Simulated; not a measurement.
**Single-point calculation, with input and output: HfB₂ (part 1 of 2)**

System: HfB₂ (slab, 15 atoms in the cell).
Method: DFT PBE, scalar-relativistic, plane waves, PAW, no spin polarisation.

It belongs to a series of runs on one base structure; here: (1 0 1) slab cut from the bulk. Figures and captions count atoms from 1; the log counts them from 0 in places.

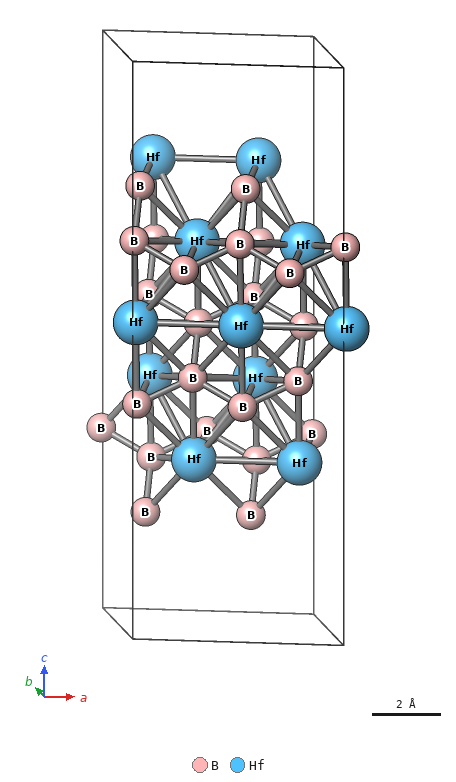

*The input geometry (ball-and-stick view of the 2 × 1 repeat of the cell, with the vacuum cut short, seen slightly off an axis).*

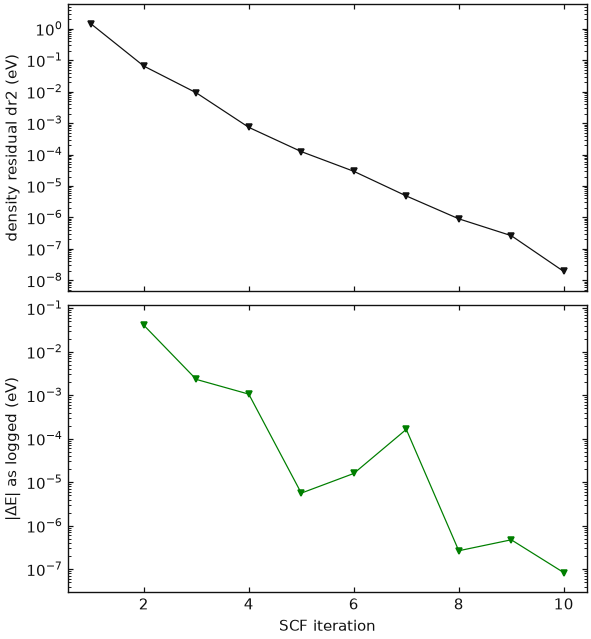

*Convergence of the self-consistent field: density residual dr2 and size of the energy change against the SCF iteration.*

The residual falls at every step.

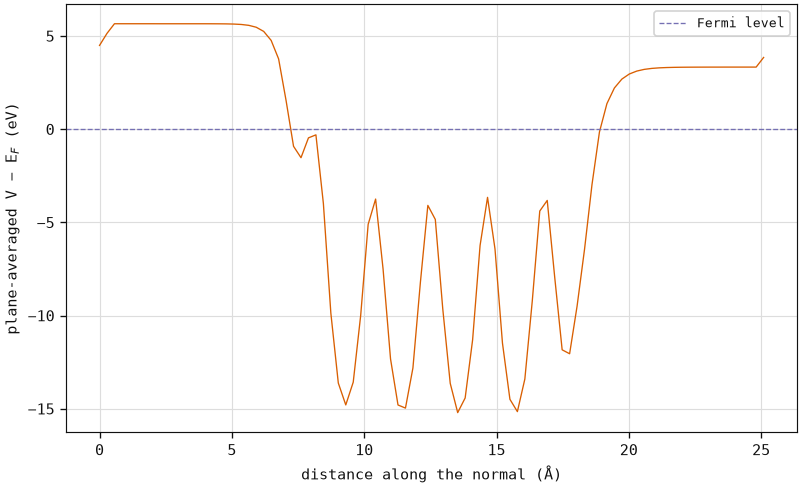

*Plane average of the electrostatic potential energy of an electron across the cell, from the Fermi level.*

The vacuum level lies 3.33 eV above the Fermi level on the upper side and 5.66 eV on the lower.

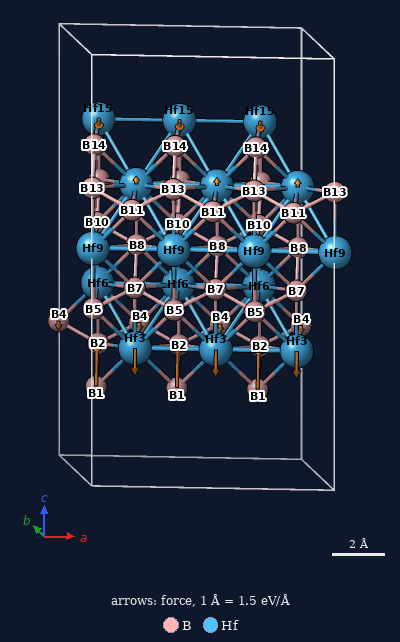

*Forces on the atoms as orange arrows (ball-and-stick view of the 3 × 1 repeat of the cell, with the vacuum cut short, seen slightly off an axis; atoms are numbered from 1 in the order of the input); the smallest are left out.*

The largest act on B1 (2.57 eV/Å); Hf3 (1.66 eV/Å); Hf15 (0.97 eV/Å). The geometry is not a stationary point of this energy.

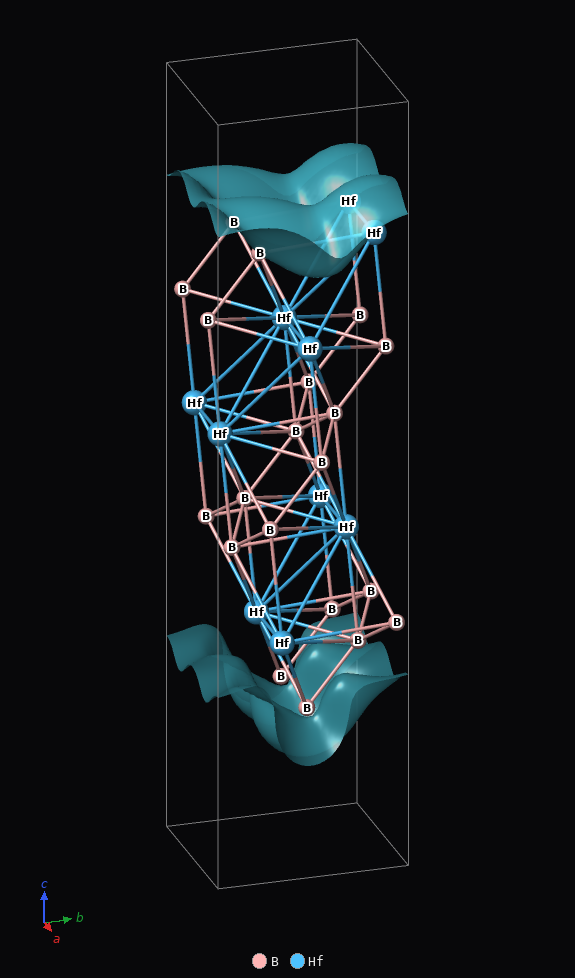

*Isosurface of the valence charge density (pseudo) at 0.15 e/Å³ (cyan), seen slightly off an axis. Sticks mark near contacts.*

At this value the density is joined into sheets; it holds about 100 % of the electrons treated as valence (semicore included). On the grid the lowest density along these lines, outside the cores, is 0.74 e/Å³ (B–B, 1.82 Å), 0.32 e/Å³ (Hf–B, 2.52 Å) and 0.2 e/Å³ (Hf–Hf, 3.15 Å). The fields are those of the smooth PAW valence density.

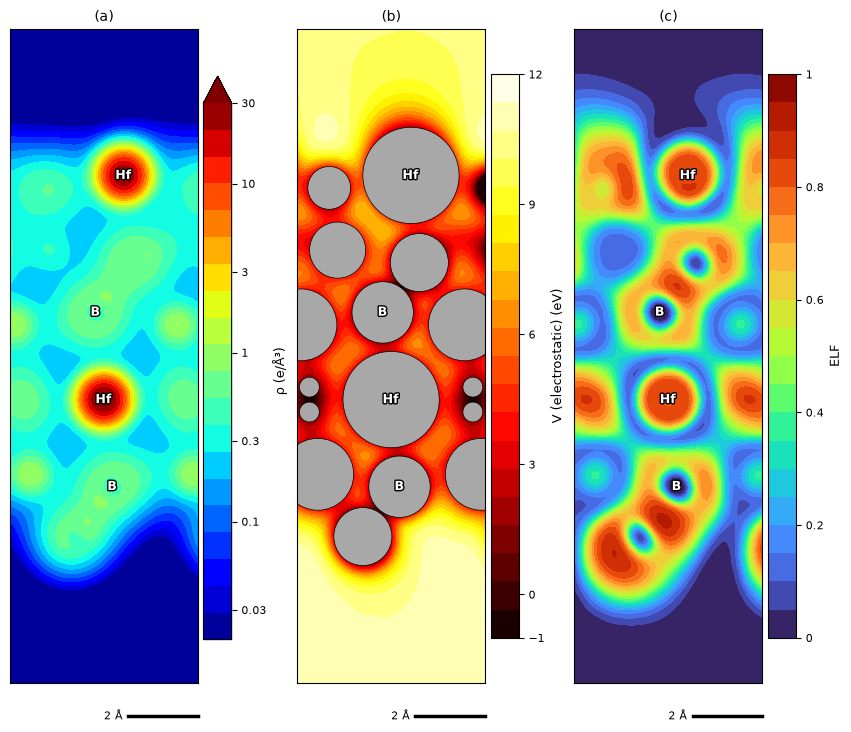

*(a) valence charge density (pseudo); (b) electrostatic potential energy of an electron; (c) electron localisation function on the (100) plane of the calculation cell, a cut from vacuum to vacuum. Grey discs, where drawn, cover atomic cores.*

Hf–B (2.52 Å): ρ at the midpoint is about 0.33 e/Å³; the ELF is about 0.20 at the midpoint; no shared pair; the contact is polar. The density dies away to nearly zero in the vacuum. The strong features right at Hf lie inside the PAW spheres (semicore, d or f shells) and say nothing about bonding.

These pictures come from the run below.

## Input file
```yaml
crystal:
  lattice:
    - [3.1451685393, 0.0, 0.0]
    - [-1.5725842696, 4.4247551571, 0.0]
    - [0.0, 0.0, 25.3749981906]
  atoms:
    - { symbol: B, position: [0.2815783457, 0.5631566914, 0.2955665235] }
    - { symbol: B, position: [0.4078917285, 0.815783457, 0.3519619653] }
    - { symbol: Hf, position: [0.6894700742, 0.3789401484, 0.3660608258] }
    - { symbol: B, position: [0.9710484199, 0.9420968398, 0.3801596862] }
    - { symbol: B, position: [0.0973618027, 0.1947236053, 0.436555128] }
    - { symbol: Hf, position: [0.3789401484, 0.7578802967, 0.4506539884] }
    - { symbol: B, position: [0.6605184941, 0.3210369881, 0.4647528489] }
    - { symbol: B, position: [0.7868318769, 0.5736637537, 0.5211482907] }
    - { symbol: Hf, position: [0.0684102225, 0.1368204451, 0.5352471511] }
    - { symbol: B, position: [0.3499885682, 0.6999771365, 0.5493460116] }
    - { symbol: B, position: [0.476301951, 0.9526039021, 0.6057414533] }
    - { symbol: Hf, position: [0.7578802967, 0.5157605935, 0.6198403138] }
    - { symbol: B, position: [0.0394586424, 0.0789172849, 0.6339391742] }
    - { symbol: B, position: [0.1657720252, 0.3315440504, 0.690334616] }
    - { symbol: Hf, position: [0.4473503709, 0.8947007418, 0.7044334765] }
basis:
  ecutwfc: 420
kpoints:
  mp_grid: { grid: [12, 8, 1] }
hamiltonian:
  xc: pbe
scf:
  occupations: { method: gaussian, width: 0.1 }
output:
  forces: true
  eigenvalues: true
  write_density: true
  write_potential: true
  elf: true
  volumetric_format: npy
efield:
  axis: 3
  dipole_correction: true
  ramp_width: 0.04
```

Launch command:
```bash
dft run input.yaml --threads 4 --pin off --max-ram 10240MiB --backend cpu --events-out ev --progress --plain --runs-dir out
```

## Output
```
Warning: crystal.symmetry: narrowed to the stabiliser of the k-point mesh — unitary ops 2 → 1; excluded 1 operation that carries a point of the 12×8×1 mesh (shift [0, 0, 0]) off the mesh (the run samples exactly the mesh kpoints.mp_grid names, as under crystal.symmetry.detect: false, and its converged state has the mesh's symmetry, not the crystal's; ε∞, the Born charges and the force constants of a linear response (`dielectric:` by the response, `phonons.method: dfpt`) are averaged over those of the crystal's operations that the state keeps within a tolerance, where `mesh_tensors`, `unaveraged_element` or `gamma_mean_max_change_ev_ang2` stands beside them; a row that `dielectric.field_direction` solves alone is averaged likewise, with nothing beside; a Γ-centred mesh of equal divisions is mapped onto itself by every operation and keeps the whole group, as does a half-shifted one under kpoints.further_shifts: images)
Engine: dft, aarch64-unknown-linux-gnu
Pseudopotentials: kind: paw
Pseudopotential: B, paw, valence charge 3, recommended cutoff 420 eV (normal), B.paw
Pseudopotential: Hf, paw, valence charge 26, recommended cutoff 420 eV (normal), Hf.paw
Functional definition: PBE
  parameter kappa = 0.804
  parameter beta = 0.06672455060314922
  exchange = pbe_x(kappa = kappa, mu = beta*pi^2/3)
  correlation = pbe_c(beta = beta)
Crystal: 15 atoms, lattice volume = 353.134 Å³
Basis set: ecut = 420 eV, 6863 PW (Γ), exchange–correlation on 48×64×360 points (8 copies of the dense FFT grid, shifted against one another)
Bands: 96, of which v1, the nominal top of the filled ones, is band 80 counted from 1 (79 counted from 0)
Symmetry: 1 space group operations
k-points: 50 of 96 (time reversal used)
Non-local potential: B, projectors of the file, l = 0: 2, l = 1: 2, l = 2: 1
Non-local potential: Hf, projectors of the file, l = 0: 3, l = 1: 2, l = 2: 2, l = 3: 3
PAW form: soft (Blöchl's): semilocal exchange-correlation on the pseudo side does not see the compensation charge
PAW one-centre angular grid: B, 110 points (default); XC on 64 Gauss nodes
PAW one-centre angular grid: Hf, 590 points (default); XC on 64 Gauss nodes
Initial density: superposition of atomic densities (neutral atoms: chi_scale 0, normalization atom), corrected by the library's trained network
Initial wavefunctions: pseudopotential atomic-orbital guess
Functional: x = pbe(κ = 0.804, μ = 0.2195149727645171), c = pbe(β = 0.06672455060314922)
```

Cost: the PBE single point behind this (15 atoms in its input) took 89 s of wall time on 4 threads of Arm Neoverse V1, with a peak memory of 1.6 GiB. The host was shared with other jobs. The program was a development build.
